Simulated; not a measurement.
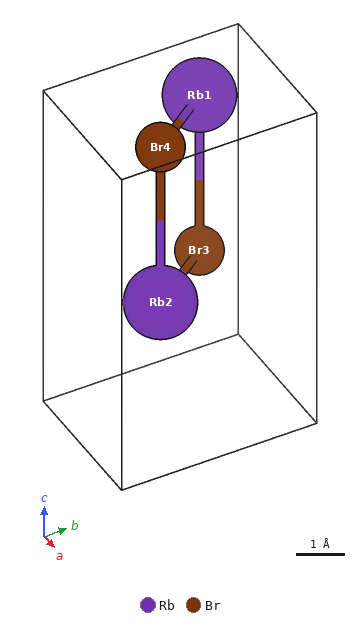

*The structure (ball-and-stick view of the cell of the calculation, seen slightly off an axis; atoms are numbered from 1 in the order of the input).*

# GW calculation of RbBr

System: RbBr (P6₃/mmc, 4 atoms in the cell).
Method: G0W0 on PBE, plane waves, PAW, no spin polarisation.

The structure was built on a prototype by a generator. The geometry comes from this level: r2SCAN. It belongs to a series of runs on one base structure; here: bands and screening cutoff. Figures and captions count atoms from 1; the log counts them from 0 in places.

## The program's output
```
Engine: dft, aarch64-unknown-linux-gnu
Pseudopotentials: kind: paw
Pseudopotential: Rb, paw, valence charge 9, recommended cutoff 420 eV (normal), Rb.paw
Pseudopotential: Br, paw, valence charge 7, recommended cutoff 420 eV (normal), Br.paw
Functional definition: PBE
  parameter kappa = 0.804
  parameter beta = 0.06672455060314922
  exchange = pbe_x(kappa = kappa, mu = beta*pi^2/3)
  correlation = pbe_c(beta = beta)
Crystal: 4 atoms, lattice volume = 206.424 Å³
Basis set: ecut = 420 eV, 4043 PW (Γ)
Bands: 20, of which v1, the nominal top of the filled ones, is band 16 counted from 1 (15 counted from 0)
Symmetry: 24 space group operations
Space group: P63/mmc (ITA 194), of the structure as read, at distance tolerance 5.9e-5 Å
k-points: 14 of 72
Non-local potential: Rb, projectors of the file, l = 0: 3, l = 1: 2, l = 2: 2
Non-local potential: Br, projectors of the file, l = 0: 2, l = 1: 2, l = 2: 2
PAW form: soft (Blöchl's): semilocal exchange-correlation on the pseudo side does not see the compensation charge
PAW one-centre angular grid: Rb, 110 points (default); XC on 64 Gauss nodes
PAW one-centre angular grid: Br, 110 points (default); XC on 64 Gauss nodes
Initial density: superposition of atomic densities (neutral atoms: chi_scale 0, normalization atom), corrected by the library's trained network
Initial wavefunctions: pseudopotential atomic-orbital guess
Functional: x = pbe(κ = 0.804, μ = 0.2195149727645171), c = pbe(β = 0.06672455060314922)
SCF iter   1: F=—  HF=-12107.961209 eV  |F-HF|=—  |Δ(HF+E_count)|=         —  Δρ=2.17e-4  dr2=9.56e-5  ethr=1.77e-3  ⟨swp⟩=5.9  Hψ=1304  notcnv=0  defer=18
preconditioner: auto → Resta (q_TF=auto, 2.000 Å⁻¹)  ε∞=2.3  [insulator: Δε(μ)=4.051 eV  Ē_g=12.099 eV  n_scr=22 (ndim 8)  ℏωp=13.7 eV  f_vac=0.250  ε∞_Penn≈2.3]
SCF iter   2: F=—  HF=-12107.961840 eV  |F-HF|=—  |Δ(HF+E_count)|=   6.31e-4  Δρ=1.10e-4  dr2=3.11e-5  ethr=2.99e-7  ⟨swp⟩=3.3  Hψ=868  notcnv=0  defer=28
SCF iter   3: F=—  HF=-12107.962068 eV  |F-HF|=—  |Δ(HF+E_count)|=   2.27e-4  Δρ=3.36e-5  dr2=4.08e-6  ethr=9.72e-8  ⟨swp⟩=2.4  Hψ=514  notcnv=0  defer=28
SCF iter   4: F=—  HF=-12107.962081 eV  |F-HF|=—  |Δ(HF+E_count)|=   1.33e-5  Δρ=1.07e-5  dr2=4.33e-7  ethr=1.28e-8  ⟨swp⟩=2.0  Hψ=390  notcnv=0  defer=28
iter 5 did not close the SCF: its close was put off for the readings that it lacked (scf_convergence_deferred on its scf_iter line)
SCF iter   5: F=-12107.962082 eV  HF=-12107.962082 eV  |F-HF|=5.96e-8  |Δ(HF+E_count)|=   1.43e-6  Δρ=3.80e-6  dr2=1.85e-8  ethr=1.35e-9  ⟨swp⟩=2.4  Hψ=479  notcnv=0  defer=28
SCF iter   6: F=-12107.962082 eV  HF=-12107.962082 eV  |F-HF|=4.73e-11  |Δ(HF+E_count)|=   6.65e-8  Δρ=5.84e-7  dr2=6.63e-10  ethr=5.79e-11  ⟨swp⟩=7.9  Hψ=1484  notcnv=0
SCF 1 converged in 6 iterations: F = -12107.962082 eV  dr2 = 6.63e-10
  greatest PAW one-centre occupation: 0.973 electrons in one spin orbital (limit 2), on the Rb atom at site 1 (counted from 0), in its partial waves of l = 0
```

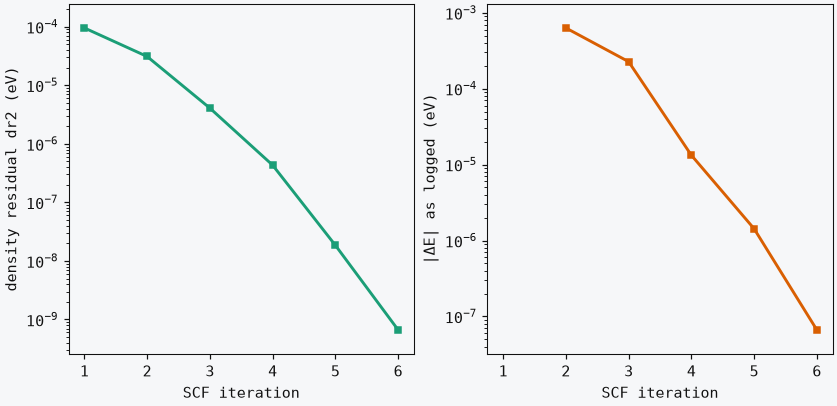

*Convergence of the self-consistent field: density residual dr2 and size of the energy change against the SCF iteration.*

The residual falls at every step.

```
NSCF: frozen V_eff on 14 k-points
G₀W₀ screening: q 1/14
G₀W₀ screening: q 2/14 (q-point 11)
G₀W₀ screening: q 3/14 (q-point 12)
G₀W₀ screening: q 4/14 (q-point 3)
G₀W₀ screening: q 5/14 (q-point 4)
G₀W₀ screening: q 6/14 (q-point 5)
G₀W₀ screening: q 7/14 (q-point 6)
G₀W₀ screening: q 8/14 (q-point 9)
G₀W₀ screening: q 9/14 (q-point 10)
G₀W₀ screening: q 10/14 (q-point 7)
G₀W₀ screening: q 11/14 (q-point 8)
G₀W₀ screening: q 12/14 (q-point 13)
G₀W₀ screening: q 13/14 (q-point 14)
G₀W₀ screening: q 14/14 (q-point 2)
G₀W₀ self-energy: k 1/14
G₀W₀ self-energy: k 2/14
G₀W₀ self-energy: k 3/14
G₀W₀ self-energy: k 4/14
G₀W₀ self-energy: k 5/14
G₀W₀ self-energy: k 6/14
G₀W₀ self-energy: k 7/14
G₀W₀ self-energy: k 8/14
G₀W₀ self-energy: k 9/14
G₀W₀ self-energy: k 10/14
G₀W₀ self-energy: k 11/14
G₀W₀ self-energy: k 12/14
G₀W₀ self-energy: k 13/14
G₀W₀ self-energy: k 14/14
SCF converged after 6 iterations
Free energy (F): -12107.962082 eV
Harris-Foulkes:  -12107.962082 eV  (|F-HF|=4.73e-11)
Internal energy: -12107.962082 eV  (E = F + TS)
E sigma→0 (E₀):  -12107.962082 eV
Fermi energy:    -0.272439 eV
--- Per-component energies (eV) ---
  E_band       = -264.719805
  E_kinetic    = 653.791108
  E_local      = -1942.867187  (includes V_loc(G=0)·N_el)
  E_nonlocal   = 486.611968
  E_hartree    = 559.074017
  E_xc         = -792.170813
  E_vxc        = -483.411386  (∫ρ·V_xc dr)
  E_paw        = -9729.120091  (= ΣΔE_a)
  E_vpaw       = -96.991891  (= ΣTr[D̂ρ^β])
  E_aug_tail   = -0.000002  (compensation charges beyond the density's cutoff)
  E_ewald      = -1343.281084
  E_smearing   = -0.000000  (= −TS)
  E_closure    = -0.000000  (closes the sum)
  Σ components = -12107.962082   (vs F -12107.962082, Δ=0.00e0)
--- Band table (eV; the first three rows and the last of 14) ---
  k-point 0: bands = ["-24.8988", "-24.8896", "-12.3887", "-12.3468", "-9.1014", "-9.0541", "-9.0541", "-9.0002", "-9.0002", "-8.9633", "-0.6556", "-0.6339", "-0.6339", "-0.5396", "-0.5396", "-0.2724", "3.7885", "6.5578", "6.8083", "6.8083"]
  k-point 1: bands = ["-24.8941", "-24.8941", "-12.3971", "-12.3971", "-9.0267", "-9.0267", "-9.0267", "-9.0267", "-8.9433", "-8.9433", "-0.8159", "-0.8159", "-0.6059", "-0.6059", "-0.6059", "-0.6059", "4.9393", "4.9393", "8.0543", "8.0543"]
  k-point 2: bands = ["-24.8981", "-24.8900", "-12.3953", "-12.3586", "-9.0927", "-9.0591", "-9.0348", "-9.0002", "-8.9851", "-8.9709", "-0.6754", "-0.6378", "-0.6278", "-0.5833", "-0.5004", "-0.3014", "4.1191", "6.6200", "6.6788", "6.8817"]
  k-point 13: bands = ["-24.8934", "-24.8934", "-12.4371", "-12.4371", "-9.0469", "-9.0469", "-8.9651", "-8.9651", "-8.9168", "-8.9168", "-1.0118", "-1.0118", "-0.5363", "-0.5363", "-0.5267", "-0.5267", "5.7525", "5.7525", "7.3063", "7.3063"]
--- G₀W₀: contour deformation, 5 samples at zero and on the imaginary axis and 1 off it, 72 q-points, 335 empty bands' worth ---
  eigenvalues of the whole cell's RPA ε∞ on this k-mesh (on a slab, of 1 + 4πα/V) = 1.9688, 1.9688, 2.1500; static W/v taken at q = 0 is 0.468309
  bands read: the sum over 351 bands ends inside a degenerate multiplet in 7 slots, whose members it reads at an even weight; the widest, k=1: bands 351 to 352 (counted from 1) at 1/2 each
  gw.qp_kpoints: band_edges: 14 of 14 stored k-points solved, in 1 pass; an edge of the gap read off the rows below is read off those points alone
    ik  band        ε_KS         Σx   Σc(E_QP)       V_xc       Z   E_QP_lin       E_QP  E_QP is
     0    15     -0.5396   -18.6177     2.0956   -14.6460  0.8052    -2.4732    -2.4157  root
     0    16     -0.2724   -19.3562     2.1009   -15.4184  0.8063    -2.1610    -2.1093  root
     0    17      3.7885    -2.9529    -2.4080    -5.9638  0.8764     4.3944     4.3914  root
     0    18      6.5578    -3.0642    -2.6685    -6.6118  0.8687     7.4447     7.4369  root
     1    15     -0.6059   -18.5791     2.1112   -14.5772  0.8049    -2.5562    -2.4967  root
     1    16     -0.6059   -18.5791     2.1112   -14.5772  0.8049    -2.5562    -2.4967  root
     1    17      4.9393    -3.1702    -2.4256    -6.2601  0.8724     5.6076     5.6036  root
     1    18      4.9393    -3.1702    -2.4256    -6.2601  0.8724     5.6076     5.6036  root
     2    15     -0.5004   -18.7328     2.0959   -14.7668  0.8053    -2.4270    -2.3703  root
     2    16     -0.3014   -19.3016     2.1031   -15.3557  0.8063    -2.1966    -2.1443  root
     2    17      4.1191    -3.2669    -2.4234    -6.3245  0.8737     4.7568     4.7534  root
     2    18      6.6200    -3.4672    -2.8668    -7.4425  0.8603     7.7414     7.7285  root
     3    15     -0.5805   -18.6466     2.1113   -14.6509  0.8048    -2.5235    -2.4649  root
     3    16     -0.5805   -18.6466     2.1113   -14.6509  0.8048    -2.5235    -2.4649  root
     3    17      5.2026    -3.2674    -2.4287    -6.3630  0.8707     5.8738     5.8696  root
     3    18      5.2026    -3.2674    -2.4287    -6.3630  0.8707     5.8738     5.8696  root
     4    15     -0.4288   -18.9329     2.0957   -14.9782  0.8056    -2.3430    -2.2879  root
     4    16     -0.3723   -19.1771     2.1095   -15.2101  0.8062    -2.2838    -2.2298  root
     4    17      4.9186    -3.6369    -2.4574    -6.7802  0.8686     5.6088     5.6044  root
     4    18      6.2103    -3.0701    -2.6068    -6.5086  0.8664     7.0492     7.0420  root
     5    15     -0.5401   -18.7634     2.1089   -14.7715  0.8054    -2.4810    -2.4231  root
     5    16     -0.5401   -18.7634     2.1089   -14.7715  0.8054    -2.4810    -2.4231  root
     5    17      5.7196    -3.0424    -2.3888    -6.0561  0.8689     6.3485     6.3445  root
     5    18      5.7196    -3.0424    -2.3888    -6.0561  0.8689     6.3485     6.3445  root
     6    15     -0.4261   -19.0868     2.1149   -15.1032  0.8061    -2.3501    -2.2949  root
     6    16     -0.3945   -19.0302     2.0957   -15.0805  0.8057    -2.3029    -2.2485  root
     6    17      5.5101    -2.6741    -2.2875    -5.5425  0.8713     6.0945     6.0911  root
     6    18      5.8864    -4.2433    -2.8112    -7.9976  0.8608     6.8387     6.8295  root
     7    15     -0.5178   -18.8270     2.1083   -14.8384  0.8056    -2.4556    -2.3981  root
     7    16     -0.5178   -18.8270     2.1083   -14.8384  0.8056    -2.4556    -2.3981  root
     7    17      5.8620    -2.5547    -2.3587    -5.5186  0.8706     6.4710     6.4672  root
     7    18      5.8620    -2.5547    -2.3587    -5.5186  0.8706     6.4710     6.4672  root
     8    15     -0.4465   -18.8732     2.0950   -14.9154  0.8056    -2.3647    -2.3092  root
     8    16     -0.3518   -19.2134     2.1077   -15.2525  0.8062    -2.2586    -2.2050  root
     8    17      4.6821    -3.5949    -2.4499    -6.7208  0.8699     5.3623     5.3581  root
     8    18      6.1296    -3.0408    -2.6914    -6.6688  0.8648     7.0750     7.0661  root
     9    15     -0.5503   -18.7320     2.1108   -14.7414  0.8049    -2.4881    -2.4301  root
     9    16     -0.5503   -18.7320     2.1108   -14.7414  0.8049    -2.4881    -2.4301  root
     9    17      5.5951    -3.2068    -2.4063    -6.2578  0.8688     6.2439     6.2398  root
     9    18      5.5951    -3.2068    -2.4063    -6.2578  0.8688     6.2439     6.2398  root
    10    15     -0.4242   -19.0993     2.1158   -15.1149  0.8061    -2.3480    -2.2928  root
    10    16     -0.3918   -19.0235     2.0950   -15.0728  0.8059    -2.3019    -2.2474  root
    10    17      5.3458    -3.0284    -2.3438    -5.9987  0.8701     5.9761     5.9722  root
    10    18      5.7793    -2.8560    -2.6111    -6.3336  0.8674     6.6530     6.6458  root
    11    15     -0.5251   -18.7962     2.1095   -14.8086  0.8052    -2.4608    -2.4033  root
    11    16     -0.5251   -18.7962     2.1095   -14.8086  0.8052    -2.4608    -2.4033  root
    11    17      5.8107    -2.6793    -2.3641    -5.6720  0.8701     6.4433     6.4393  root
    11    18      5.8107    -2.6793    -2.3641    -5.6720  0.8701     6.4433     6.4393  root
    12    15     -0.4881   -19.0233     2.1260   -15.0147  0.8060    -2.4276    -2.3707  root
    12    16     -0.3719   -19.0688     2.0946   -15.1198  0.8062    -2.2803    -2.2262  root
    12    17      5.3317    -2.5505    -2.3063    -5.4796  0.8730     5.9582     5.9545  root
    12    18      5.5810    -2.7547    -2.5804    -6.1756  0.8688     6.4281     6.4214  root
    13    15     -0.5267   -18.7856     2.1125   -14.8026  0.8044    -2.4544    -2.3972  root
    13    16     -0.5267   -18.7856     2.1125   -14.8026  0.8044    -2.4544    -2.3972  root
    13    17      5.7525    -2.6197    -2.3737    -5.6552  0.8706     6.4186     6.4142  root
    13    18      5.7525    -2.6197    -2.3737    -5.6552  0.8706     6.4186     6.4142  root
```

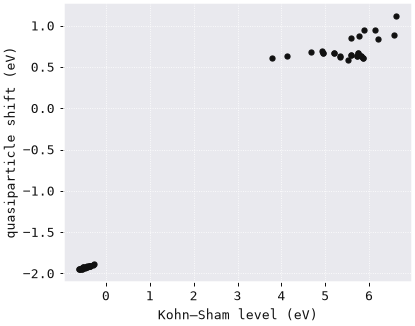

*Quasiparticle corrections (linearised) against the Kohn–Sham levels, for the bands and k-points computed.*

On this mesh the gap goes from 4.06 to 6.50 eV.

The run was set up as follows.

## Input
```yaml
crystal:
  lattice:
    - [5.8901391548, 0.0, 0.0]
    - [-2.9450695774, 5.1010101399, 0.0]
    - [0.0, 0.0, 6.8703327543]
  atoms:
    - { symbol: Rb, position: [0.3333333333, 0.6666666667, -0.0625] }
    - { symbol: Rb, position: [0.6666666667, 0.3333333333, 0.4375] }
    - { symbol: Br, position: [0.3333333333, 0.6666666667, 0.4375] }
    - { symbol: Br, position: [0.6666666667, 0.3333333333, 0.9375] }
kpoints:
  mp_grid: { grid: [6, 6, 2] }
hamiltonian:
  xc: pbe
scf:
  occupations: { method: fixed }
gw:
  n_empty_bands: 335
  ecut_chi: 80
  qp_bands: [v2, c2]
  qp_kpoints: band_edges
  screening: { model: contour_deformation }
```

Launch command:
```bash
dft run input.yaml --threads 2 --pin off --max-ram 3686MiB --backend cpu --events-out ev --progress --plain --runs-dir out
```

## Key numbers

| quantity | value |
| --- | --- |
| outcome | converged |
| space group (tolerance 0.01 Å) | P6₃/mmc (194) |
| electrons treated | 32 |
| free energy | −12107.9621 eV |
| Fermi energy | −0.272 eV |
| gap on the k-point mesh | 4.06 eV |
| quasiparticle gap on the mesh | 6.50 eV |
| hardware | 2 threads of Arm Neoverse V1, 24 GiB of memory available, shared host |
| wall time | 5.4 min (CPU time 11 min) |
| peak memory | 1 GiB |

The GW levels are not extrapolated in basis or mesh.
